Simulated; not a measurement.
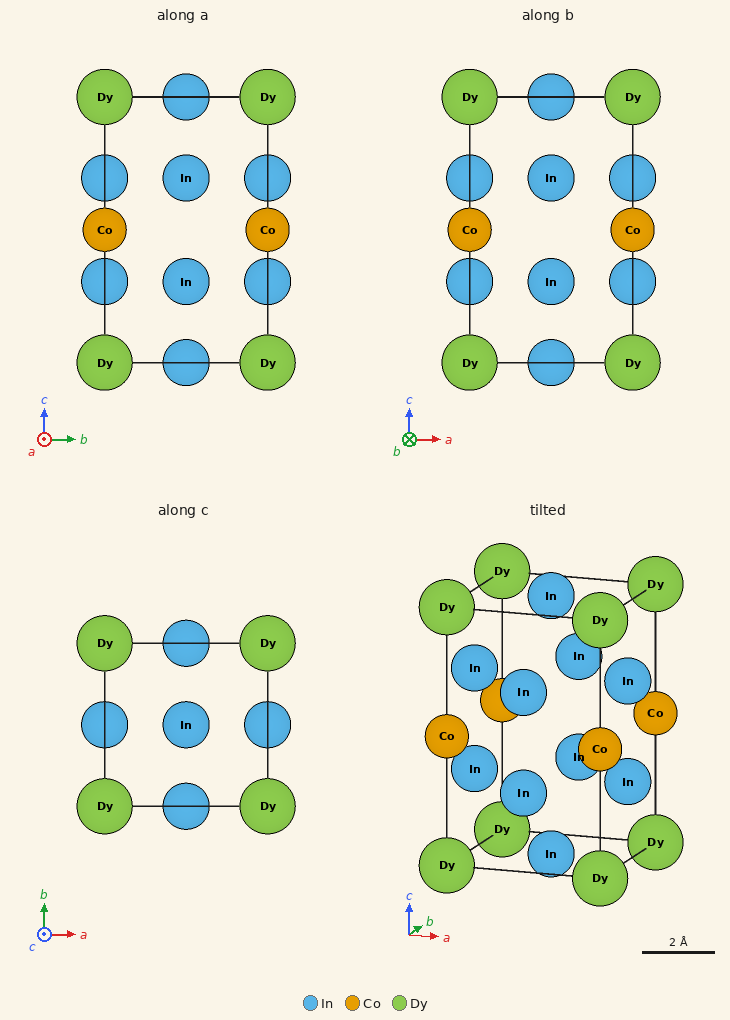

Spheres-only representation of a periodic structure, projected along the a axis, along the b axis, along the c axis and slightly off an axis. The conventional unit cell is outlined; an atom on or near a face, edge or corner is repeated at each equivalent position.

Lattice parameters: a = 4.562 Å, b = 4.562 Å, c = 7.436 Å, α = 90.00°, β = 90.00°, γ = 90.00°. Put a along x and b in the xy plane.

> Turn the picture into a POSCAR file, with free fractional coordinates to two decimals.

```
In Co Dy
1.0
     4.562    0.000    0.000
     0.000    4.562    0.000
     0.000    0.000    7.436
In Co Dy
5 1 1
Direct
  0.00 0.50 0.31
  0.50 0.00 0.31
  0.00 0.50 0.69
  0.50 0.00 0.69
  0.50 0.50 0.00
  0.00 0.00 0.50
  0.00 0.00 0.00
```

Note that this is a generated cell, made by putting these elements into a known structure type (the compound may or may not exist in this form), and that it hasn't been relaxed. A calculation with the program used it as input.

At this level of theory the cell isn't at rest (compressed, at 8 GPa), so its distances can differ from those at equilibrium, the more so the softer the solid.

The run behind this (7 atoms in its input) took 4.4 min (wall time) on one thread (processor not recorded). The program was a development build.
